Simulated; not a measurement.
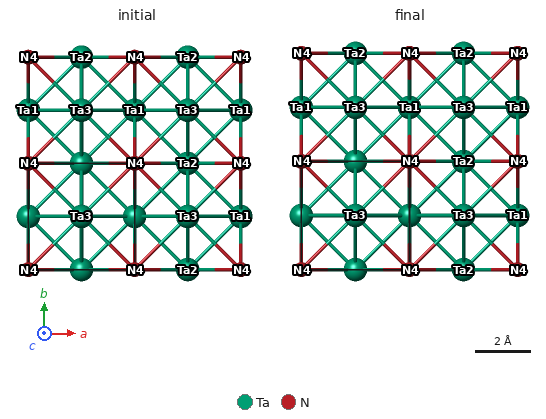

The structure of crystalline Ta3N (built on the Cu3Au (L1_2)_221 type) (coarse preliminary run) before (left) and after (right) a relaxation, at one scale.

A ball-and-stick model of the cell of the calculation, repeated 2 × 2 × 1 with one cell outlined, seen along the c axis.

Case: Cu3Au (L1_2) type (Pm-3m, No. 221).

Level of theory: DFT PBE, scalar-relativistic, plane waves, PAW. (plane-wave cutoff 420 eV; k-point mesh 4 × 4 × 4; occupations gaussian; smearing width 0.1 eV; no spin polarisation; cell and atoms relaxed; force threshold 0.04 eV/Å; at most 70 steps)

**What changed between the two?**

The atoms keep their places relative to the cell (all moves are under 0.005 Å). Cell: a = b = c 3.899 → 3.970 Å (+1.8 %). Volume +5.5 %. Among the contacts that change: Ta1–N4 2.757 → 2.807 Å, Ta1–Ta2 2.757 → 2.807 Å. The space group stays Pm-3m (No. 221). Over 2 accepted moves (4 points after the start) the energy falls by 25.7 meV per atom. All forces vanish by symmetry, so only the cell relaxes. Pressure: 10.50 GPa at the start and 0.07 GPa at the end. The line search rejected the trial step at point 1 of the run, counted from 0. The SCF was repeated once at an unchanged geometry on a basis and grid sized afresh for the cell, which shifted the energy by 1.3 meV per atom at most.

Limits of the set-up: the k-point mesh may be coarse for a cell with partly filled bands.

Timing: the PBE cell relaxation behind this (4 atoms in its input) needed 4.5 s (wall time) on one thread of Intel Xeon 6975P-C (Granite Rapids), with a peak memory of 0.36 GiB. The command was `dft run input.yaml --threads 1 --pin off --max-ram 2560MiB --backend cpu --events-out ev --progress --plain --runs-dir out`. The host was shared, and the program was a development build.
